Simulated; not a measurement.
System: Co, space group Pm-3m (No. 221).

Structure:
```yaml
crystal:
  lattice:
    - [2.25217, 0.00000, 0.00000]
    - [0.00000, 2.25217, 0.00000]
    - [0.00000, 0.00000, 2.25217]
  atoms:
    - { symbol: Co, position: [0.00000, 0.00000, 0.00000] }
```

Input of one of the runs behind the figure:
```
crystal:
  lattice:
    - [2.2217351727, 0.0, 0.0]
    - [0.0, 2.2217351727, 0.0]
    - [0.0, 0.0, 2.2217351727]
  atoms:
    - { symbol: Co, position: [0.0, 0.0, 0.0] }
hamiltonian:
  xc: r2scan
  pseudopotentials:
    kind: paw
    paw:
      Co: "pseudopotentials/Co.paw"
basis:
  ecutwfc: 500
  fft_grid_basis: typed
kpoints:
  mp_grid: { grid: [16, 16, 16], shift: [0, 0, 0] }
magnetization:
  spin_polarized: false
scf:
  occupations: { method: fermi_dirac, width: 0.1 }
  lower_state_search: "off"
output:
  stress: true
```

Launched with:
```bash
dft run input.yaml --threads 1 --pin off --max-ram 3584MiB --backend cpu --events-out ev --progress --plain --runs-dir out
```

How it was computed, with an electronic-structure code: plane-wave DFT, scalar-relativistic PAW made under PBE with cores redone for the functional, no dispersion; the given relaxed cell is scaled uniformly, energy at zero smearing counts from the unscaled cell, pressure at the given Fermi-Dirac smearing is positive in compression. Level: r2SCAN, no spin polarisation.

```json
{"setting": "wave cutoff", "value": "500 eV"}
{"setting": "smearing width", "value": "0.1 eV"}
{"setting": "k mesh", "value": "16×16×16"}
```

V(given) is 11.42 Å³/atom.

Describe the result: the energy change per atom against V/V(given). The V/V(given) takes the values 0.88, 0.92, 0.96, 1.00, 1.04, 1.08, 1.12.

A third-order Birch–Murnaghan fit gives V0 = 11.39 Å³/atom, B0 = 208 GPa and B′ = 4.6. The energy change per atom is 128 meV at V/V(given) 0.88 and 91 meV at 1.12; the lowest computed point is at V/V(given) 1.00 (0 meV), and no other minimum shows.

| V/V(given) | energy change per atom (meV) |
| --- | --- |
| 0.88 | 128 |
| 0.92 | 51 |
| 0.96 | 11 |
| 1.00 | 0 |
| 1.04 | 13 |
| 1.08 | 44 |
| 1.12 | 91 |

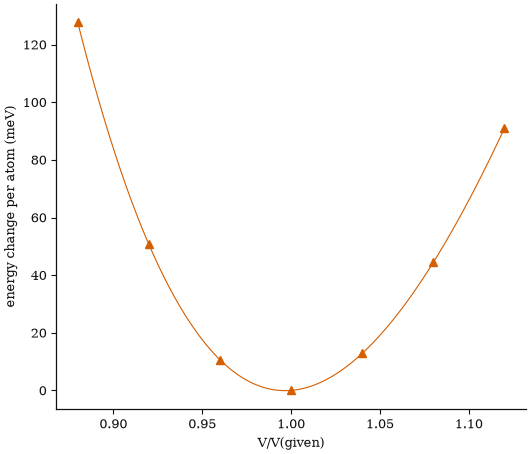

Limits of the calculation: held non-magnetic: a magnetic state may lie lower.

Cost: 7 timed runs behind this (r2SCAN equation of state) took 4.2 to 9 s of wall time each (median 6.6 s), on one thread of Intel Xeon Platinum 8259CL (Skylake/Cascade Lake). The hosts were shared, and the program was a development build.
